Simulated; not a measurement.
## Ta: a changed input and its effect

System: Ta (3 atoms in the cell).
Method of run A: DFT, PBE, plane waves, PAW, no spin polarisation.

Text and figures count atoms from 1; the logs count them from 0 in places.

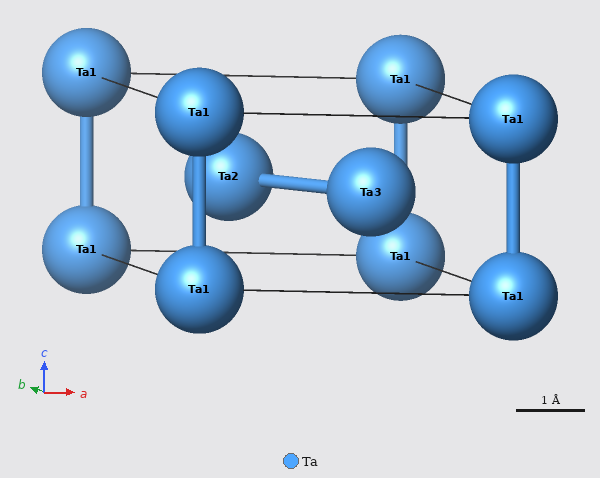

The structure as given in the input (ball-and-stick view of the cell of the calculation, seen slightly off an axis; atoms are numbered from 1 in the order of the input).

The input, run A:
```yaml
crystal:
  lattice:
    - [4.7300961127, 0.0, 0.0]
    - [-2.3650480563, 4.096383396, 0.0]
    - [0.0, 0.0, 2.6555365703]
  atoms:
    - { symbol: Ta, position: [0.0, 0.0, 0.0] }
    - { symbol: Ta, position: [0.3333333333, 0.6666666667, 0.5] }
    - { symbol: Ta, position: [0.6666666667, 0.3333333333, 0.5] }
kpoints:
  mp_grid: { grid: [9, 9, 12] }
scf:
  occupations: { method: fermi_dirac, width: 0.05 }
  mixing: { algorithm: msr1, beta: 0.2, ndim: 2 }
  algorithm: density_mixing
hamiltonian:
  xc: pbe
  pseudopotentials: { kind: paw }
output:
  forces: true
  stress: true
  write_density: true
  write_potential: true
  elf: true
  volumetric_format: npy
relax:
  f_tol: 0.005
  max_steps: 30
  cell: { stress_tol: 0.04, fix: [volume] }
```

Launched with:
```bash
dft run input.yaml --threads 1 --pin off --max-ram 3072MiB --backend cpu --events-out ev --progress --plain --runs-dir out
```

Hardware: 1 thread of Arm Neoverse V2, 24 GiB of memory available, shared host.

Output, shortened to warnings, some set-up lines, iterations and results (run A):
```
Basis set: ecut = 420 eV, 1011 PW (Γ), exchange–correlation on 64×64×36 points (8 copies of the dense FFT grid, shifted against one another)
Symmetry: 24 space group operations
k-points: 84 of 972
Initial density: superposition of atomic densities (neutral atoms: chi_scale 0, normalization atom), corrected by the library's trained network
[...]
SCF iter   1: F=—  HF=-29795.869287 eV  |F-HF|=—  |Δ(HF+E_count)|=         —  Δρ=1.28e-2  dr2=1.13e-1  ethr=1.77e-3  ⟨swp⟩=5.2  Hψ=8392  notcnv=0
SCF iter   2: F=—  HF=-29795.859669 eV  |F-HF|=—  |Δ(HF+E_count)|=   9.62e-3  Δρ=1.01e-2  dr2=5.93e-2  ethr=2.90e-4  ⟨swp⟩=1.1  Hψ=2699  notcnv=0
SCF iter   3: F=—  HF=-29795.848470 eV  |F-HF|=—  |Δ(HF+E_count)|=   1.12e-2  Δρ=2.63e-3  dr2=2.50e-3  ethr=1.52e-4  ⟨swp⟩=2.0  Hψ=2665  notcnv=0
SCF iter   4: F=—  HF=-29795.847974 eV  |F-HF|=—  |Δ(HF+E_count)|=   4.96e-4  Δρ=7.58e-4  dr2=3.19e-4  ethr=6.40e-6  ⟨swp⟩=2.4  Hψ=2624  notcnv=0
SCF iter   5: F=—  HF=-29795.847939 eV  |F-HF|=—  |Δ(HF+E_count)|=   3.55e-5  Δρ=2.25e-4  dr2=3.30e-5  ethr=8.18e-7  ⟨swp⟩=2.1  Hψ=2533  notcnv=0
[... 26 lines ...]
SCF iter   2: F=—  HF=-29795.848584 eV  |F-HF|=—  |Δ(HF+E_count)|=   7.91e-6  Δρ=4.73e-6  dr2=1.10e-9  ethr=4.98e-12  ⟨swp⟩=2.9  Hψ=4116  notcnv=0
SCF iter   3: F=—  HF=-29795.848584 eV  |F-HF|=—  |Δ(HF+E_count)|=   1.84e-9  Δρ=1.92e-6  dr2=2.66e-10  ethr=2.83e-12  ⟨swp⟩=2.5  Hψ=2943  notcnv=0
SCF iter   4: F=-29795.848584 eV  HF=-29795.848584 eV  |F-HF|=7.28e-12  |Δ(HF+E_count)|=  3.86e-10  Δρ=3.41e-7  dr2=1.18e-11  ethr=1.00e-12  ⟨swp⟩=4.6  Hψ=10195  notcnv=0
SCF 4 converged in 4 iterations: F = -29795.848584 eV  dr2 = 1.18e-11
relax step   4: F+E_penalty+E_count = -29795.84858425 eV  Δ(F+E_penalty+E_count) = +3.132e-6 eV  max|allowed force component| = 5.551e-17 eV/Å  Δτ_max = 0.0000 Å  P = +17.860 …
basis re-selected at this cell: Δ(F+E_penalty+E_count) = +3.132e-6 eV, ΔP = -0.000 GPa vs the last step (what re-selecting the basis moved, of the pressure what is left beyond the Pulay correction that the steps carried, after the strain that the cell walked since its last selection, with what the …
SCF converged after 4 iterations
Free energy (F): -29795.848584 eV
Harris-Foulkes:  -29795.848584 eV  (|F-HF|=7.28e-12)
Internal energy: -29795.819322 eV  (E = F + TS)
E sigma→0 (E₀):  -29795.833953 eV
Entropy (-TS):   -0.029262 eV (-9.754 meV/atom)
Fermi energy:    20.003373 eV
--- Per-component energies (eV) ---
  E_band       = -267.512202
  E_kinetic    = 1105.636354
  E_local      = -1574.878092  (includes V_loc(G=0)·N_el)
  E_nonlocal   = 47.376709
  E_hartree    = 555.227044
  E_xc         = -657.867415
  E_vxc        = -615.476981  (∫ρ·V_xc dr)
  E_paw        = -25191.354030  (= ΣΔE_a)
  E_vpaw       = -340.624741  (= ΣTr[D̂ρ^β])
  E_aug_tail   = 0.000485  (compensation charges beyond the density's cutoff)
  E_ewald      = -4079.960376
  E_smearing   = -0.029262  (= −TS)
  E_closure    = 0.000000  (closes the sum)
  Σ components = -29795.848584   (vs F -29795.848584, Δ=0.00e0)
--- Forces (eV/Å), atoms counted from 1 ---
  atom   1  Ta     0.00000000     0.00000000     0.00000000
  atom   2  Ta    -0.00000000     0.00000000    -0.00000000
  atom   3  Ta    -0.00000000    -0.00000000     0.00000000
  max |Σ_I F_I| component: 4.63e-17 eV/Å
--- Stress (GPa, compression-positive) ---
       17.865709       0.000000       0.000000
        0.000000      17.865709       0.000000
        0.000000       0.000000      17.848820
  P = ⅓ Tr σ = 17.8601 GPa (178.601 kbar)
--- Relaxed structure (3 steps of the walk, 2 accepted, 1 SCFs on fresh bases) ---
  F+E_penalty+E_count = -29795.84858425 eV   max|allowed force component| = 5.551e-17 eV/Å   (the final SCF, on the basis selected at the relaxed cell)
  cell:  # Å, volume = 51.4544 Å³
    - [4.724028065945558, -2.8830617485701236e-11, 8.164224026971343e-35]
    - [-2.362014032947811, 4.091128313313937, 1.0058738805819023e-34]
    - [4.5834999871652333e-35, 9.166999974330467e-35, 2.6623630620796144]
  atoms:
    - { symbol: Ta, position: [-4.3022052468552604e-36, 1.1753843318658534e-35, -1.4365582418745167e-35] }
[...]
```

For run B the input was changed thus:
```diff
-  mixing: { algorithm: msr1, beta: 0.2, ndim: 2 }
-  algorithm: density_mixing
-  write_density: true
-  write_potential: true
-  elf: true
-  volumetric_format: npy
```

Predict how the results change.

Both reach the same energy, so the change doesn't alter the result. The SCF takes 26 iterations over all geometry steps against 28.

Output, shortened to warnings, some set-up lines, iterations and results (run B):
```
Basis set: ecut = 420 eV, 1011 PW (Γ), exchange–correlation on 64×64×36 points (8 copies of the dense FFT grid, shifted against one another)
Symmetry: 24 space group operations
k-points: 84 of 972
Initial density: superposition of atomic densities (neutral atoms: chi_scale 0, normalization atom), corrected by the library's trained network
[...]
SCF iter   1: F=—  HF=-29795.869287 eV  |F-HF|=—  |Δ(HF+E_count)|=         —  Δρ=1.28e-2  dr2=1.13e-1  ethr=1.77e-3  ⟨swp⟩=5.2  Hψ=8392  notcnv=0
SCF iter   2: F=—  HF=-29795.857440 eV  |F-HF|=—  |Δ(HF+E_count)|=   1.18e-2  Δρ=8.02e-3  dr2=5.75e-2  ethr=2.90e-4  ⟨swp⟩=1.1  Hψ=2701  notcnv=0
SCF iter   3: F=—  HF=-29795.848176 eV  |F-HF|=—  |Δ(HF+E_count)|=   9.26e-3  Δρ=1.33e-3  dr2=1.66e-3  ethr=1.47e-4  ⟨swp⟩=2.0  Hψ=2867  notcnv=0
SCF iter   4: F=—  HF=-29795.847931 eV  |F-HF|=—  |Δ(HF+E_count)|=   2.45e-4  Δρ=3.42e-4  dr2=3.63e-5  ethr=4.25e-6  ⟨swp⟩=2.0  Hψ=2596  notcnv=0
SCF iter   5: F=—  HF=-29795.847931 eV  |F-HF|=—  |Δ(HF+E_count)|=   4.28e-7  Δρ=6.14e-5  dr2=1.30e-6  ethr=9.30e-8  ⟨swp⟩=2.5  Hψ=2974  notcnv=0
[... 24 lines ...]
SCF iter   6: F=-29795.848584 eV  HF=-29795.848584 eV  |F-HF|=3.64e-12  |Δ(HF+E_count)|=  3.64e-12  Δρ=6.36e-9  dr2=2.85e-14  ethr=1.00e-12  ⟨swp⟩=1.0  Hψ=2016  notcnv=0
SCF iter   7: F=-29795.848584 eV  HF=-29795.848584 eV  |F-HF|=0.00e0  |Δ(HF+E_count)|=  3.64e-12  Δρ=8.95e-10  dr2=2.99e-16  ethr=1.00e-12  ⟨swp⟩=1.0  Hψ=2016  notcnv=0
SCF iter   8: F=-29795.848584 eV  HF=-29795.848584 eV  |F-HF|=1.09e-11  |Δ(HF+E_count)|=  3.64e-12  Δρ=5.07e-10  dr2=2.57e-16  ethr=1.00e-12  ⟨swp⟩=2.5  Hψ=5054  notcnv=0
SCF 4 converged in 8 iterations: F = -29795.848584 eV  dr2 = 2.57e-16
relax step   4: F+E_penalty+E_count = -29795.84858425 eV  Δ(F+E_penalty+E_count) = +3.132e-6 eV  max|allowed force component| = 9.252e-17 eV/Å  Δτ_max = 0.0000 Å  P = +17.860 …
basis re-selected at this cell: Δ(F+E_penalty+E_count) = +3.132e-6 eV, ΔP = -0.000 GPa vs the last step (what re-selecting the basis moved, of the pressure what is left beyond the Pulay correction that the steps carried, after the strain that the cell walked since its last selection, with what the …
SCF converged after 8 iterations
Free energy (F): -29795.848584 eV
Harris-Foulkes:  -29795.848584 eV  (|F-HF|=1.09e-11)
Internal energy: -29795.819322 eV  (E = F + TS)
E sigma→0 (E₀):  -29795.833953 eV
Entropy (-TS):   -0.029262 eV (-9.754 meV/atom)
Fermi energy:    20.003372 eV
--- Per-component energies (eV) ---
  E_band       = -267.512200
  E_kinetic    = 1105.636356
  E_local      = -1574.878204  (includes V_loc(G=0)·N_el)
  E_nonlocal   = 47.376712
  E_hartree    = 555.227091
  E_xc         = -657.867416
  E_vxc        = -615.476982  (∫ρ·V_xc dr)
  E_paw        = -25191.354032  (= ΣΔE_a)
  E_vpaw       = -340.624748  (= ΣTr[D̂ρ^β])
  E_aug_tail   = 0.000485  (compensation charges beyond the density's cutoff)
  E_ewald      = -4079.960313
  E_smearing   = -0.029262  (= −TS)
  E_closure    = 0.000000  (closes the sum)
  Σ components = -29795.848584   (vs F -29795.848584, Δ=0.00e0)
--- Forces (eV/Å), atoms counted from 1 ---
  atom   1  Ta     0.00000000     0.00000000     0.00000000
  atom   2  Ta    -0.00000000     0.00000000     0.00000000
  atom   3  Ta     0.00000000    -0.00000000     0.00000000
  max |Σ_I F_I| component: 0.00e0 eV/Å
--- Stress (GPa, compression-positive) ---
       17.865603       0.000000       0.000000
        0.000000      17.865603       0.000000
        0.000000       0.000000      17.849062
  P = ⅓ Tr σ = 17.8601 GPa (178.601 kbar)
--- Relaxed structure (3 steps of the walk, 2 accepted, 1 SCFs on fresh bases) ---
  F+E_penalty+E_count = -29795.84858425 eV   max|allowed force component| = 9.252e-17 eV/Å   (the final SCF, on the basis selected at the relaxed cell)
  cell:  # Å, volume = 51.4544 Å³
    - [4.7240293274748755, -2.883062509281316e-11, -1.0205280033826287e-34]
    - [-2.3620146637124697, 4.091129405830373, 3.335033664451512e-35]
    - [-5.729374983956542e-35, -1.1458749967913083e-35, 2.662361640137296]
  atoms:
    - { symbol: Ta, position: [-1.696521151026379e-36, -1.195556529212503e-47, -2.364045534035751e-36] }
[...]
```

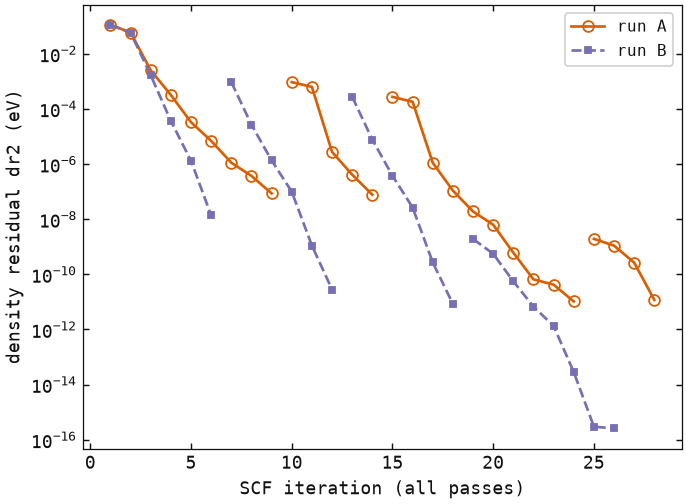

Convergence of the two runs: density residual dr2 against the SCF iteration. A break in a curve parts two SCF passes. Run A takes 28 iterations in all, and run B takes 26.

The two runs side by side:

| quantity | run A | run B |
| --- | --- | --- |
| outcome | converged | converged |
| free energy per atom (eV) | −9931.9495 | −9931.9495 |
| energy per atom, smearing taken to zero (eV) | −9931.9447 | −9931.9447 |
| pressure (GPa) | 17.86 | 17.86 |
| largest force (eV/Å) | 0.000 | 0.000 |
| SCF iterations | 28 | 26 |
| irreducible k-points | 84 | 84 |
| wall time (shared host) | 21 s | 17 s |

For both runs: Spin–orbit coupling is left out, which matters for Ta. The cell is under a pressure of 17.9 GPa at this level, so it is not at its volume of zero pressure.
